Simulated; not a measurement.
Geometry relaxation of Ga$_{2}$S$_{3}$ (part 2 of 3)

Continued. System: Ga$_{2}$S$_{3}$ (I4/mmm, 10 atoms in the cell). Method: DFT, PBEsol, plane waves, PAW, no spin polarisation; cutoff 420 eV, 6×6×6 k-mesh, Fermi–Dirac smearing of 0.03 eV. The structure was built on a prototype by a generator.

Geometry of the input (Å; fractional positions):
```
-2.8324  2.8324  6.8281
2.8324  -2.8324  6.8281
2.8324  2.8324  -6.8281
Ga 0.3906  0.3906  0.0000
Ga 0.7500  0.2500  0.5000
Ga 0.6094  0.6094  0.0000
Ga 0.2500  0.7500  0.5000
S  0.2945  0.0000  0.2945
S  0.1386  0.1386  0.0000
S  0.0000  0.2945  0.2945
S  0.7055  0.0000  0.7055
S  0.8614  0.8614  0.0000
S  0.0000  0.7055  0.7055
```

What the program printed, continued:
```
relax step  14: F+E_penalty+E_count = -20280.56870300 eV  Δ(F+E_penalty+E_count) = -8.569e-5 eV  max|allowed force component| = 2.626e-3 eV/Å  Δτ_max = 0.0049 Å  P = +0.004 GPa  Ω = 223.137 Å³  energy of the carried Pulay correction = -3.967e-4 eV  (6 SCF iters, dr2 threshold 4.39e-8 eV, accepted)
Initial wavefunctions: pseudopotential atomic-orbital guess (no wavefunctions were taken with the density)
iter 1 solved again at ethr=3.54e-7 eV; its pass at ethr=3.10e-3 eV (dr2=3.12e-4 eV) is discarded
SCF iter   1: F=—  HF=-20280.565078 eV  |F-HF|=—  |Δ(HF+E_count)|=         —  Δρ=6.87e-4  dr2=2.50e-5  ethr=3.54e-7  ⟨swp⟩=3.0  Hψ=10434  notcnv=0
preconditioner: auto → Kerker (q_TF=auto, 2.336 Å⁻¹)  [metal: Δε(μ)=0.010 eV  Ē_g=12.399 eV  σ=0.030 eV  W_gap=0.09  n_scr=44 (ndim 8)  ℏωp=23.3 eV  f_vac=0.000  D(μ)=4.83/eV (n_scr^D=30)]
SCF iter   2: F=—  HF=-20280.568897 eV  |F-HF|=—  |Δ(HF+E_count)|=   3.82e-3  Δρ=3.48e-4  dr2=6.34e-6  ethr=2.84e-8  ⟨swp⟩=2.0  Hψ=2207  notcnv=0
SCF iter   3: F=—  HF=-20280.570138 eV  |F-HF|=—  |Δ(HF+E_count)|=   1.24e-3  Δρ=2.12e-5  dr2=8.88e-8  ethr=7.20e-9  ⟨swp⟩=2.0  Hψ=2558  notcnv=0
SCF iter   4: F=—  HF=-20280.570141 eV  |F-HF|=—  |Δ(HF+E_count)|=   3.77e-6  Δρ=3.32e-6  dr2=1.50e-8  ethr=1.01e-10  ⟨swp⟩=2.0  Hψ=2904  notcnv=0
SCF iter   5: F=—  HF=-20280.570141 eV  |F-HF|=—  |Δ(HF+E_count)|=   3.72e-8  Δρ=1.15e-6  dr2=3.64e-9  ethr=1.70e-11  ⟨swp⟩=2.0  Hψ=2476  notcnv=0
SCF iter   6: F=—  HF=-20280.570141 eV  |F-HF|=—  |Δ(HF+E_count)|=   2.94e-9  Δρ=3.14e-7  dr2=3.38e-10  ethr=4.14e-12  ⟨swp⟩=2.0  Hψ=2550  notcnv=0
SCF iter   7: F=-20280.570141 eV  HF=-20280.570141 eV  |F-HF|=0.00e0  |Δ(HF+E_count)|=  2.00e-10  Δρ=8.68e-8  dr2=2.86e-11  ethr=1.00e-12  ⟨swp⟩=6.4  Hψ=7502  notcnv=0
SCF 15 converged in 7 iterations: F = -20280.570141 eV  dr2 = 2.86e-11
relax step  15: F+E_penalty+E_count = -20280.57014140 eV  Δ(F+E_penalty+E_count) = -1.438e-3 eV  max|allowed force component| = 2.677e-3 eV/Å  Δτ_max = 0.0000 Å  P = +0.016 GPa  Ω = 223.137 Å³  stress off target by 1.78e-2 GPa  SCF on the basis re-selected at this cell (its energy is not comparable with the rows above)  (7 SCF iters)
```

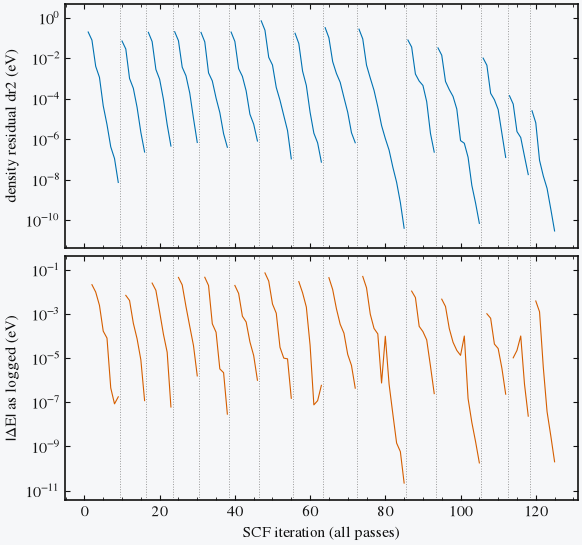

Convergence of the self-consistent field: density residual dr2 and size of the energy change against the SCF iteration. The dotted lines part the SCF passes of the relaxation: geometry steps, rejected trials and re-solves on a re-selected basis. The 15 passes take 6 to 13 iterations each, 125 in all.

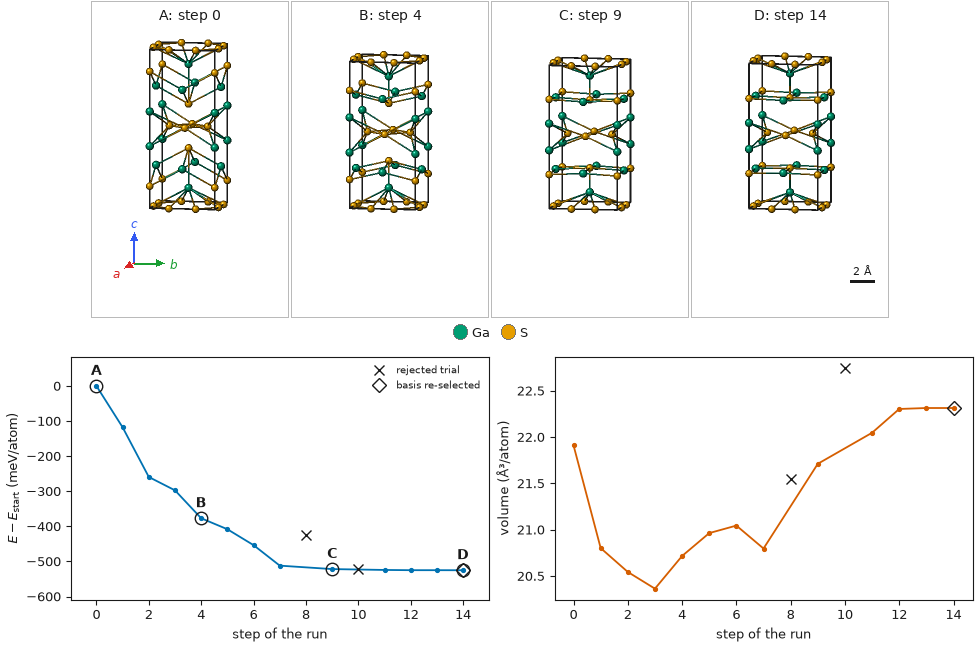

Frames of the relaxation (ball-and-stick view of the cell 2 times as large as that of the calculation, set on its symmetry axes, seen slightly off an axis) above the curves, on which the letters mark them (the first geometry is step 0 here and step 1 in the log).

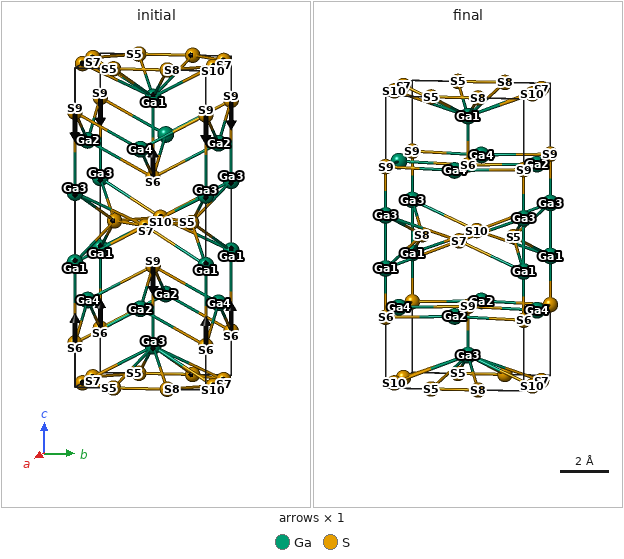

Before (left) and after (right) the relaxation, at one scale (ball-and-stick view of the cell 2 times as large as that of the calculation, set on its symmetry axes, seen slightly off an axis). The black arrows give the displacements (without the part carried along by the change of the cell), at true length. The largest moves relative to the cell, 1.29 Å, are those of S6 and S9. By element the largest moves are S 1.29 Å, Ga 0.23 Å. Cell: a = b 5.665 → 5.976 Å (+5.5 %), c 13.656 → 12.494 Å (−8.5 %). Volume +1.8 %. Among the contacts that change: Ga1–S6 3.441 → 2.087 Å, Ga1–Ga3 2.989 → 2.269 Å, S5–S10 2.359 → 2.787 Å, S5–S8 2.329 → 2.035 Å. New near contacts form: Ga1–S6 (3.44 → 2.09 Å), Ga3–S9 (3.44 → 2.09 Å). Among the angles that change: S6–Ga4–S6 123.5° → 176.2°, Ga2–S6–Ga2 123.5° → 176.2°, Ga1–S6–Ga2 61.8° → 88.1°. The space group stays I4/mmm (No. 139). After 13 geometry steps the energy has fallen by 525 meV per atom. Largest force component: 2.3 eV/Å at the start, 0.0027 eV/Å at the end. Pressure: −0.09 GPa at the start and 0.02 GPa at the end. The line search rejected the trial steps at points 8, 10 (counted from 0) and went back. A last SCF at the same geometry on a re-selected plane-wave basis shifts the energy by −0.1 meV per atom. (Atoms are counted from 1 in the order of the input.)

```
basis re-selected at this cell: Δ(F+E_penalty+E_count) = -1.438e-3 eV, ΔP = +0.012 GPa vs the last step (what re-selecting the basis moved, of the pressure what is left beyond the Pulay correction that the steps carried, after the strain that the cell walked since its last selection, with what the two solves' SCF thresholds leave and, on support functions, any second-order correction that the steps lacked; it is no measure of the basis error at this ecutwfc). This SCF's stress stands 1.78e-2 GPa from its target on what of the cell is left free (relax.cell.stress_tol is 5.00e-2 GPa) and its largest allowed force component is 2.68e-3 eV/Å (relax.f_tol is 1.00e-2 eV/Å): within both
SCF converged after 7 iterations
Free energy (F): -20280.570141 eV
Harris-Foulkes:  -20280.570141 eV  (|F-HF|=0.00e0)
Internal energy: -20280.556567 eV  (E = F + TS)
E sigma→0 (E₀):  -20280.563354 eV
Entropy (-TS):   -0.013574 eV (-1.357 meV/atom)
Fermi energy:    6.020335 eV
--- Per-component energies (eV) ---
  E_band       = -357.873820
  E_kinetic    = 1086.200685
  E_local      = -9598.381289  (includes V_loc(G=0)·N_el)
  E_nonlocal   = 1866.441637
  E_hartree    = 4339.493726
  E_xc         = -845.731645
  E_vxc        = -748.351122  (∫ρ·V_xc dr)
  E_paw        = -11283.863286  (= ΣΔE_a)
  E_vpaw       = -1642.770742  (= ΣTr[D̂ρ^β])
  E_aug_tail   = -0.000446  (compensation charges beyond the density's cutoff)
  E_ewald      = -5848.539556
  E_core_change = 3.823607  (= ΣΔE_core)
  E_smearing   = -0.013574  (= −TS)
  E_closure    = -0.000000  (closes the sum)
  Σ components = -20280.570141   (vs F -20280.570141, Δ=0.00e0)
--- Forces (eV/Å), atoms counted from 1 ---
  atom   1  Ga     0.00000000    -0.00000000     0.00267744
  atom   2  Ga    -0.00000000     0.00000000     0.00000000
  atom   3  Ga    -0.00000000    -0.00000000    -0.00267744
  atom   4  Ga     0.00000000    -0.00000000    -0.00000000
  atom   5  S      0.00000000     0.00087639    -0.00000000
  atom   6  S     -0.00000000     0.00000000    -0.00176903
  atom   7  S      0.00087639     0.00000000     0.00000000
  atom   8  S     -0.00000000    -0.00087639    -0.00000000
  atom   9  S      0.00000000     0.00000000     0.00176903
  atom  10  S     -0.00087639     0.00000000    -0.00000000
  max |Σ_I F_I| component: 7.16e-18 eV/Å
--- Stress (GPa, compression-positive) ---
        0.017790      -0.000000      -0.000000
       -0.000000       0.017790      -0.000000
       -0.000000       0.000000       0.010951
  P = ⅓ Tr σ = 0.0155 GPa (0.155 kbar)
--- Band table (eV; the first three rows and the last of 30) ---
  k-point 0: bands = ["-10.4148", "-9.8752", "-9.8752", "-9.8098", "-9.7815", "-9.7574", "-9.7360", "-9.7310", "-9.6742", "-9.5524", "-9.5524", "-8.7081", "-8.3758", "-8.3641", "-8.3410", "-8.3349", "-8.3349", "-8.3302", "-8.3302", "-8.3137", "-8.3077", "-8.2954", "-6.9305", "-6.5428", "-4.7871", "-4.7871", "-1.3864", "-0.6004", "-0.3662", "0.8975", "1.4919", "1.4919", "1.8401", "1.8401", "1.9323", "2.5962", "2.8110", "2.8948", "3.4643", "3.4643", "3.7407", "4.1778", "5.4973", "5.4973", "7.3221", "7.9613", "8.0912", "8.0912", "8.4084", "9.1700", "9.1700", "9.8054", "9.8054", "10.1847"]
  k-point 1: bands = ["-10.4130", "-9.8825", "-9.8785", "-9.8050", "-9.7821", "-9.7572", "-9.7358", "-9.7310", "-9.5620", "-9.5525", "-9.5523", "-8.8296", "-8.3622", "-8.3554", "-8.3422", "-8.3354", "-8.3334", "-8.3315", "-8.3301", "-8.3115", "-8.3100", "-8.2978", "-6.9040", "-6.6056", "-5.1493", "-4.4424", "-1.4520", "-0.4486", "-0.2119", "0.2810", "1.1148", "1.5859", "1.6169", "2.1836", "2.4498", "2.6392", "2.8038", "3.0553", "3.7256", "3.8865", "4.1166", "4.1629", "5.1338", "5.8300", "7.2746", "7.3811", "7.4707", "7.5913", "8.9403", "9.0861", "9.1623", "9.3618", "10.2766", "10.4158"]
  k-point 2: bands = ["-10.4095", "-9.8878", "-9.8853", "-9.7937", "-9.7833", "-9.7568", "-9.7355", "-9.7311", "-9.5527", "-9.5521", "-9.3116", "-9.0411", "-8.3451", "-8.3366", "-8.3365", "-8.3351", "-8.3317", "-8.3310", "-8.3297", "-8.3145", "-8.3062", "-8.3022", "-6.8701", "-6.7290", "-5.7637", "-3.6811", "-1.9755", "-0.2968", "0.2045", "0.3165", "0.4837", "1.3663", "1.6110", "2.0129", "2.7891", "2.9839", "3.0537", "3.0733", "3.8498", "4.5515", "4.9247", "5.0320", "5.3367", "5.9983", "6.3168", "7.0195", "7.2063", "7.2307", "7.7364", "8.7835", "8.8881", "9.1239", "9.3115", "9.5853"]
  k-point 29: bands = ["-10.4068", "-9.8757", "-9.8757", "-9.8107", "-9.7813", "-9.7661", "-9.7359", "-9.7312", "-9.6420", "-9.5518", "-9.5518", "-8.7549", "-8.3816", "-8.3674", "-8.3337", "-8.3337", "-8.3308", "-8.3308", "-8.3137", "-8.3079", "-8.2954", "-8.2925", "-6.9944", "-6.5734", "-4.7959", "-4.7959", "-1.2188", "-0.8244", "0.5546", "0.8370", "1.2762", "1.2762", "1.8813", "2.3103", "2.4279", "2.4934", "2.4934", "2.9053", "3.2236", "3.2236", "3.4185", "3.7535", "5.0012", "5.0012", "7.9112", "7.9606", "8.1822", "8.1822", "8.2133", "8.8540", "8.8540", "10.1850", "10.1850", "10.4842"]
--- Relaxed structure (14 steps of the walk, 12 accepted, 1 SCFs on fresh bases) ---
  F+E_penalty+E_count = -20280.57014140 eV   max|allowed force component| = 2.677e-3 eV/Å   (the final SCF, on the basis selected at the relaxed cell)
  cell:  # Å, volume = 223.1368 Å³
    - [-2.988231473933955, 2.988231473933955, 6.247160421277456]
    - [2.988231473933955, -2.988231473933955, 6.247160421277456]
    - [2.988231473933955, 2.988231473933955, -6.247160421277456]
  atoms:
    - { symbol: Ga, position: [0.40919489949197396, 0.40919489949197396, 3.2154429333171165e-19] }
    - { symbol: Ga, position: [0.75, 0.25000000000000006, 0.5] }
    - { symbol: Ga, position: [0.5908051005080259, 0.5908051005080259, 3.2154429333171145e-19] }
    - { symbol: Ga, position: [0.25000000000000006, 0.75, 0.5] }
    - { symbol: S, position: [0.3297342939366011, -2.3700566519969283e-18, 0.3297342939366011] }
    - { symbol: S, position: [0.2421655423991482, 0.2421655423991482, 3.215442933317122e-19] }
    - { symbol: S, position: [-2.1863170558073803e-18, 0.3297342939366011, 0.3297342939366011] }
    - { symbol: S, position: [0.670265706063399, -2.370056651996929e-18, 0.670265706063399] }
    - { symbol: S, position: [0.7578344576008522, 0.7578344576008522, 3.215442933317124e-19] }
    - { symbol: S, position: [-2.18631705580738e-18, 0.670265706063399, 0.670265706063399] }
```

File rho_z.tsv:
```
# z_ang	rho[e/angstrom^3]
# format = dft-planar-average/11
# lattice	-2.988231474	2.988231474	6.247160421
# lattice	2.988231474	-2.988231474	6.247160421
# lattice	2.988231474	2.988231474	-6.247160421
# sites	10
# site	31	0.000000000	0.000000000	5.112612361
# site	31	0.000000000	2.988231474	3.123580211
# site	31	0.000000000	0.000000000	7.381708481
# site	31	2.988231474	0.000000000	3.123580211
# site	16	0.000000000	1.970644790	-0.000000000
# site	16	0.000000000	0.000000000	3.025693984
# site	16	1.970644790	0.000000000	-0.000000000
# site	16	0.000000000	4.005818158	-0.000000000
# site	16	0.000000000	0.000000000	9.468626859
# site	16	4.005818158	0.000000000	-0.000000000
0.000000	8.300281e-1
0.139672	7.940416e-1
0.279344	6.999562e-1
0.419016	5.803853e-1
0.558688	4.676696e-1
0.698360	3.800602e-1
0.838032	3.203564e-1
0.977704	2.826302e-1
1.117376	2.592641e-1
1.257048	2.445202e-1
1.396720	2.350406e-1
1.536391	2.289886e-1
1.676063	2.251987e-1
1.815735	2.228818e-1
1.955407	2.216783e-1
2.095079	2.217142e-1
2.234751	2.235740e-1
2.374423	2.282043e-1
2.514095	2.368499e-1
2.653767	2.513629e-1
2.793439	2.750692e-1
2.933111	3.136263e-1
3.072783	3.745073e-1
3.212455	4.634315e-1
3.352127	5.773685e-1
3.491799	6.978829e-1
3.631471	7.925424e-1
3.771143	8.287186e-1
3.910815	7.925424e-1
4.050487	6.978829e-1
4.190159	5.773685e-1
4.329830	4.634315e-1
4.469502	3.745073e-1
4.609174	3.136263e-1
4.748846	2.750692e-1
4.888518	2.513629e-1
5.028190	2.368499e-1
5.167862	2.282043e-1
5.307534	2.235740e-1
5.447206	2.217142e-1
5.586878	2.216783e-1
5.726550	2.228818e-1
5.866222	2.251987e-1
6.005894	2.289886e-1
6.145566	2.350406e-1
6.285238	2.445202e-1
6.424910	2.592641e-1
6.564582	2.826302e-1
6.704254	3.203564e-1
6.843926	3.800602e-1
6.983598	4.676696e-1
7.123269	5.803853e-1
7.262941	6.999562e-1
7.402613	7.940416e-1
```

File v_z.tsv:
```
# z_ang	v_es[eV]	v_tot[eV]
# format = dft-planar-average/11
# xc	pbesol
# density_cutoff_ev	1680
# datasets	Ga=:simpson_from_first_knot:soft:shift=-1252651	S=:simpson_from_first_knot:soft:shift=-322627
# lattice	-2.988231474	2.988231474	6.247160421
# lattice	2.988231474	-2.988231474	6.247160421
# lattice	2.988231474	2.988231474	-6.247160421
# sites	10
# site	31	0.000000000	0.000000000	5.112612361
# site	31	0.000000000	2.988231474	3.123580211
# site	31	0.000000000	0.000000000	7.381708481
# site	31	2.988231474	0.000000000	3.123580211
# site	16	0.000000000	1.970644790	-0.000000000
# site	16	0.000000000	0.000000000	3.025693984
# site	16	1.970644790	0.000000000	-0.000000000
# site	16	0.000000000	4.005818158	-0.000000000
# site	16	0.000000000	0.000000000	9.468626859
# site	16	4.005818158	0.000000000	-0.000000000
0.000000	2.360629e0	-7.530893e0
0.139672	2.386013e0	-7.472754e0
0.279344	2.463942e0	-7.319553e0
0.419016	2.600105e0	-7.105435e0
0.558688	2.803387e0	-6.835575e0
0.698360	3.082050e0	-6.492780e0
0.838032	3.429773e0	-6.080159e0
0.977704	3.812235e0	-5.638460e0
1.117376	4.178053e0	-5.219157e0
1.257048	4.477620e0	-4.865613e0
1.396720	4.677751e0	-4.611921e0
1.536391	4.769712e0	-4.476065e0
1.676063	4.766154e0	-4.453887e0
1.815735	4.694277e0	-4.523447e0
1.955407	4.577154e0	-4.664346e0
2.095079	4.416024e0	-4.870771e0
2.234751	4.206330e0	-5.135011e0
2.374423	3.958875e0	-5.435959e0
2.514095	3.699305e0	-5.745402e0
2.653767	3.455683e0	-6.034647e0
2.793439	3.251258e0	-6.277376e0
2.933111	3.103695e0	-6.455103e0
3.072783	3.027385e0	-6.558116e0
3.212455	3.031637e0	-6.582972e0
3.352127	3.111395e0	-6.537117e0
3.491799	3.232037e0	-6.452605e0
3.631471	3.337676e0	-6.376816e0
3.771143	3.379403e0	-6.346973e0
3.910815	3.337676e0	-6.376816e0
4.050487	3.232037e0	-6.452605e0
4.190159	3.111395e0	-6.537117e0
4.329830	3.031637e0	-6.582972e0
4.469502	3.027385e0	-6.558116e0
4.609174	3.103695e0	-6.455103e0
4.748846	3.251258e0	-6.277376e0
4.888518	3.455683e0	-6.034647e0
5.028190	3.699305e0	-5.745402e0
5.167862	3.958875e0	-5.435959e0
5.307534	4.206330e0	-5.135011e0
5.447206	4.416024e0	-4.870771e0
5.586878	4.577154e0	-4.664346e0
5.726550	4.694277e0	-4.523447e0
5.866222	4.766154e0	-4.453887e0
6.005894	4.769712e0	-4.476065e0
6.145566	4.677751e0	-4.611921e0
```

Timing: the PBEsol relaxation behind this (10 atoms in its input) took 1.9 min of wall time on 4 threads of Arm Neoverse V1, with a peak memory of 0.88 GiB. Launch command: `dft run input.yaml --threads 4 --pin off --max-ram 4608MiB --backend cpu --events-out ev --progress --plain --runs-dir out`. The host was shared, and the program was a development build.
